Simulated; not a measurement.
**Bi2TeO2: single-point calculation**

- system: Bi2TeO2 (I4/mmm, 5 atoms in the cell)
- method: DFT PBE, scalar-relativistic, plane waves, PAW, no spin polarisation

The structure was built on a prototype by a generator; it need not be a known phase. It belongs to a series of runs on one base structure; here: Gd -> Bi on all its sites. Figures and captions count atoms from 1; the log counts them from 0 in places.

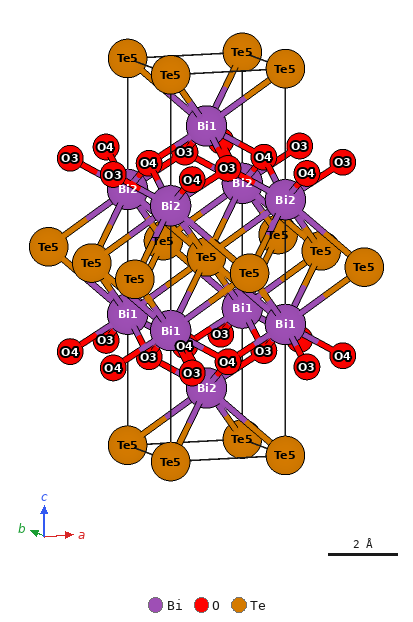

Figure 1. The structure as given in the input (ball-and-stick view of the cell 2 times as large as that of the calculation, set on its symmetry axes, seen slightly off an axis; bonded neighbours outside the cell are drawn too; atoms are numbered from 1 in the order of the input). An atom can appear more than once, as a periodic image.

**Key numbers**

```json
{"quantity": "outcome", "value": "converged"}
{"quantity": "space group (tolerance 0.01 Å)", "value": "I4/mmm (139)"}
{"quantity": "electrons treated", "value": "58"}
{"quantity": "free energy", "value": "−32901.2610 eV"}
{"quantity": "Fermi energy", "value": "18.370 eV"}
{"quantity": "gap on the k-point mesh", "value": "none (metallic)"}
{"quantity": "pressure", "value": "78.64 GPa"}
{"quantity": "largest force (length of the vector)", "value": "8.847 eV/Å"}
{"quantity": "hardware", "value": "8 threads of Arm Neoverse V2, 24 GiB of memory available, shared host"}
{"quantity": "wall time", "value": "1.2 s (CPU time 7.7 s)"}
{"quantity": "peak memory", "value": "0.55 GiB"}
```

**Remarks**

Spin–orbit coupling is left out, which matters for Bi. The cell is under a pressure of 79 GPa at this level, so it is not at its volume of zero pressure.

**Input file**
```yaml
crystal:
  lattice:
    - [-1.7924055549, 1.7924055549, 5.7150656676]
    - [1.7924055549, -1.7924055549, 5.7150656676]
    - [1.7924055549, 1.7924055549, -5.7150656676]
  atoms:
    - { symbol: Bi, position: [0.3387176837, 0.3387176837, 0.0] }
    - { symbol: Bi, position: [0.6612823163, 0.6612823163, 0.0] }
    - { symbol: O, position: [0.75, 0.25, 0.5] }
    - { symbol: O, position: [0.25, 0.75, 0.5] }
    - { symbol: Te, position: [0.0, 0.0, 0.0] }
basis:
  ecutwfc: 420
kpoints:
  mp_grid: { grid: [8, 8, 8] }
hamiltonian:
  xc: pbe
scf:
  occupations: { method: gaussian, width: 0.1 }
output:
  forces: true
  stress: true
  eigenvalues: true
```

Launch command:
```bash
dft run input.yaml --threads 8 --pin off --max-ram 14336MiB --backend cpu --events-out ev --progress --plain --runs-dir out
```

**What the program printed**
```
basis.fft_grid_basis auto: the FFT boxes are laid along the combinations [[1, 0, 1], [0, 1, 1], [0, 0, 1]] of the cell's own vectors, 3.585, 3.585 and 6.252 Å long. The dense box has 24×24×45 points. Along the cell's own vectors, as sized, it would have 45×45×45, 3.52 times as many. Of the 16 symmetry operations that the crystal satisfies within crystal.symmetry.tolerance (time reversal apart; of a slab, those that keep its plane) the dense box along the cell's own vectors carries 16, and the one as laid loses 12 of those. basis.fft_grid_basis: typed keeps the cell's own vectors: state it where this run's energies or levels are differenced outside the engine with another run's, or held beside a run that keeps those vectors.
Engine: dft, aarch64-unknown-linux-gnu
Pseudopotentials: kind: paw
Pseudopotential: Bi, paw, valence charge 15, recommended cutoff 420 eV (normal), Bi.paw
Pseudopotential: O, paw, valence charge 6, recommended cutoff 420 eV (normal), O.paw
Pseudopotential: Te, paw, valence charge 16, recommended cutoff 420 eV (normal), Te.paw
Functional definition: PBE
  parameter kappa = 0.804
  parameter beta = 0.06672455060314922
  exchange = pbe_x(kappa = kappa, mu = beta*pi^2/3)
  correlation = pbe_c(beta = beta)
Crystal: 5 atoms, lattice volume = 73.444 Å³
Basis set: ecut = 420 eV, 1451 PW (Γ), FFT grids on a1+a3, a2+a3, a3, exchange–correlation on 48×48×90 points (8 copies of the dense FFT grid, shifted against one another)
Bands: 35, of which v1, the nominal top of the filled ones, is band 29 counted from 1 (28 counted from 0)
Symmetry: 16 space group operations
Space group: I4/mmm (ITA 139), of the structure as read, at distance tolerance 4.2e-5 Å
k-points: 59 of 512
Non-local potential: Bi, projectors of the file, l = 0: 2, l = 1: 2, l = 2: 2, l = 3: 2
Non-local potential: O, projectors of the file, l = 0: 2, l = 1: 2, l = 2: 1
Non-local potential: Te, projectors of the file, l = 0: 2, l = 1: 2, l = 2: 2, l = 3: 2
PAW form: soft (Blöchl's): semilocal exchange-correlation on the pseudo side does not see the compensation charge
PAW one-centre angular grid: Bi, 590 points (default); XC on 64 Gauss nodes
PAW one-centre angular grid: O, 110 points (default); XC on 64 Gauss nodes
PAW one-centre angular grid: Te, 590 points (default); XC on 64 Gauss nodes
Initial density: superposition of atomic densities (neutral atoms: chi_scale 0, normalization atom), corrected by the library's trained network
Initial wavefunctions: pseudopotential atomic-orbital guess
Functional: x = pbe(κ = 0.804, μ = 0.2195149727645171), c = pbe(β = 0.06672455060314922)
SCF iter   1: F=—  HF=-32901.277175 eV  |F-HF|=—  |Δ(HF+E_count)|=         —  Δρ=7.02e-3  dr2=6.56e-2  ethr=1.77e-3  ⟨swp⟩=7.1  Hψ=9437  notcnv=0  defer=1
preconditioner: auto → Kerker (q_TF=auto, 2.623 Å⁻¹)  [metal: Δε(μ)=0.050 eV  Ē_g=19.553 eV  σ=0.100 eV  W_gap=0.27  n_scr=24 (ndim 8)  ℏωp=30.0 eV  f_vac=0.000  D(μ)=0.38/eV (n_scr^D=0)]
SCF iter   2: F=—  HF=-32901.266655 eV  |F-HF|=—  |Δ(HF+E_count)|=   1.05e-2  Δρ=3.88e-3  dr2=2.37e-2  ethr=1.13e-4  ⟨swp⟩=1.2  Hψ=2552  notcnv=0  defer=1
SCF iter   3: F=—  HF=-32901.261577 eV  |F-HF|=—  |Δ(HF+E_count)|=   5.08e-3  Δρ=1.22e-3  dr2=2.24e-3  ethr=4.08e-5  ⟨swp⟩=2.1  Hψ=3276  notcnv=0  defer=1
SCF iter   4: F=—  HF=-32901.261160 eV  |F-HF|=—  |Δ(HF+E_count)|=   4.17e-4  Δρ=5.67e-4  dr2=3.10e-4  ethr=3.86e-6  ⟨swp⟩=2.0  Hψ=2560  notcnv=0  defer=1
SCF iter   5: F=—  HF=-32901.261112 eV  |F-HF|=—  |Δ(HF+E_count)|=   4.79e-5  Δρ=1.92e-4  dr2=5.60e-5  ethr=5.35e-7  ⟨swp⟩=2.0  Hψ=2638  notcnv=0  defer=1
SCF iter   6: F=—  HF=-32901.260985 eV  |F-HF|=—  |Δ(HF+E_count)|=   1.27e-4  Δρ=8.17e-5  dr2=4.20e-6  ethr=9.65e-8  ⟨swp⟩=2.6  Hψ=3330  notcnv=0  defer=1
SCF iter   7: F=—  HF=-32901.260984 eV  |F-HF|=—  |Δ(HF+E_count)|=   8.79e-7  Δρ=1.91e-5  dr2=4.25e-7  ethr=7.24e-9  ⟨swp⟩=2.0  Hψ=3687  notcnv=0  defer=1
SCF iter   8: F=-32901.260984 eV  HF=-32901.260984 eV  |F-HF|=1.65e-8  |Δ(HF+E_count)|=   1.15e-8  Δρ=6.79e-6  dr2=3.86e-8  ethr=1.72e-10  ⟨swp⟩=10.0  Hψ=10142  notcnv=0
SCF 1 converged in 8 iterations: F = -32901.260984 eV  dr2 = 3.86e-8
  greatest PAW one-centre occupation: 0.998 electrons in one spin orbital (limit 2), on the Te atom at site 4 (counted from 0), in its partial waves of l = 2
```

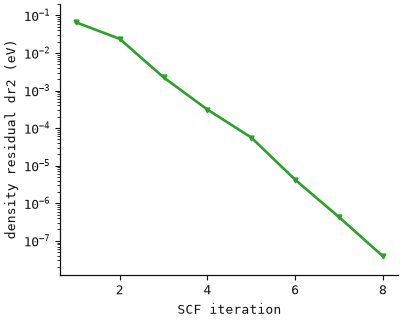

Figure 2. Convergence of the self-consistent field: density residual dr2 against the SCF iteration. The residual falls at every step.

```
SCF converged after 8 iterations
Free energy (F): -32901.260984 eV
Harris-Foulkes:  -32901.260984 eV  (|F-HF|=1.65e-8)
Internal energy: -32901.259119 eV  (E = F + TS)
E sigma→0 (E₀):  -32901.260052 eV
Entropy (-TS):   -0.001865 eV (-0.373 meV/atom)
Fermi energy:    18.369986 eV
--- Per-component energies (eV) ---
  E_band       = -51.324625
  E_kinetic    = 1178.064272
  E_local      = -3771.856110  (includes V_loc(G=0)·N_el)
  E_nonlocal   = 924.140176
  E_hartree    = 1625.286745
  E_xc         = -590.899556
  E_vxc        = -602.881038  (∫ρ·V_xc dr)
  E_paw        = -26309.781818  (= ΣΔE_a)
  E_vpaw       = -1029.364416  (= ΣTr[D̂ρ^β])
  E_aug_tail   = 0.004164  (compensation charges beyond the density's cutoff)
  E_ewald      = -5956.216993
  E_smearing   = -0.001865  (= −TS)
  E_closure    = -0.000000  (closes the sum)
  Σ components = -32901.260984   (vs F -32901.260984, Δ=0.00e0)
--- Forces (eV/Å), atoms counted from 1 ---
  atom   1  Bi     0.00000000    -0.00000000     8.84670538
  atom   2  Bi     0.00000000     0.00000000    -8.84670538
  atom   3  O      0.00000000    -0.00000000     0.00000000
  atom   4  O      0.00000000    -0.00000000     0.00000000
  atom   5  Te    -0.00000000     0.00000000     0.00000000
  max |Σ_I F_I| component: 1.78e-15 eV/Å
--- Stress (GPa, compression-positive) ---
       85.340899       0.000000      -0.000000
        0.000000      85.340899       0.000000
        0.000000       0.000000      65.232083
  P = ⅓ Tr σ = 78.6380 GPa (786.380 kbar)
--- Band table (eV; the first three rows and the last of 59) ---
  k-point 0: bands = ["-18.2921", "-18.2870", "-18.2870", "-18.2635", "-18.2550", "-7.4221", "-6.7606", "-6.1808", "-6.1808", "-6.1150", "-6.0231", "-5.9162", "-5.8534", "-5.8534", "-5.7553", "-5.6224", "-0.8992", "4.5872", "4.6758", "8.5384", "8.5384", "12.0830", "12.2011", "12.2011", "12.5798", "14.4409", "15.3259", "16.4582", "16.4582", "18.2433", "22.2853", "22.9799", "23.4317", "23.4317", "23.7293"]
  k-point 1: bands = ["-18.2907", "-18.2878", "-18.2877", "-18.2596", "-18.2564", "-7.3998", "-6.9003", "-6.1669", "-6.1530", "-6.0937", "-5.9874", "-5.9427", "-5.8418", "-5.8334", "-5.7605", "-5.2417", "-1.1625", "4.6901", "4.9130", "8.1170", "9.1050", "9.7697", "11.5833", "12.7002", "12.7195", "14.5506", "16.0218", "16.0510", "16.4673", "20.2698", "21.3316", "22.1260", "22.1310", "23.2512", "24.5040"]
  k-point 2: bands = ["-18.2895", "-18.2894", "-18.2873", "-18.2598", "-18.2501", "-7.3545", "-7.1174", "-6.1061", "-6.0852", "-6.0362", "-5.9570", "-5.9021", "-5.8374", "-5.8182", "-5.7726", "-4.3290", "-1.7581", "4.4346", "5.6026", "7.4213", "8.0020", "10.4216", "10.5585", "11.4885", "12.9329", "14.4330", "15.1878", "16.5469", "17.6949", "19.1755", "20.3833", "21.7234", "23.0208", "24.1332", "24.7007"]
  k-point 58: bands = ["-18.2920", "-18.2870", "-18.2870", "-18.2635", "-18.2550", "-7.4231", "-6.7545", "-6.1937", "-6.1937", "-6.1134", "-6.0575", "-5.9158", "-5.8384", "-5.8384", "-5.7556", "-5.5675", "-0.8997", "3.0360", "8.0664", "8.4649", "8.4649", "8.9450", "12.2336", "12.2336", "12.5908", "14.8509", "17.2713", "17.2713", "17.3966", "18.9229", "20.3818", "20.3818", "20.3879", "21.8464", "22.9564"]
```

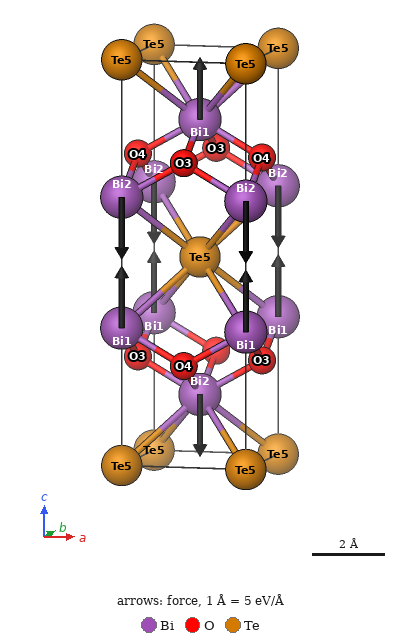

Figure 3. Forces on the atoms as black arrows (ball-and-stick view of the cell 2 times as large as that of the calculation, set on its symmetry axes, seen slightly off an axis; atoms are numbered from 1 in the order of the input). The largest act on Bi1, Bi2 (8.85 eV/Å). The geometry is not a stationary point of this energy.

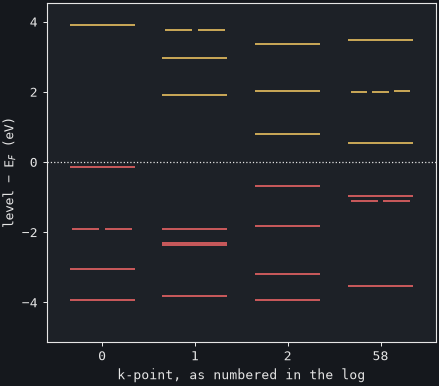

Figure 4. Kohn–Sham levels near the Fermi level (dotted) at the few k-points that the log prints; levels within 0.02 eV of each other stand side by side. The system is metallic on the full mesh.
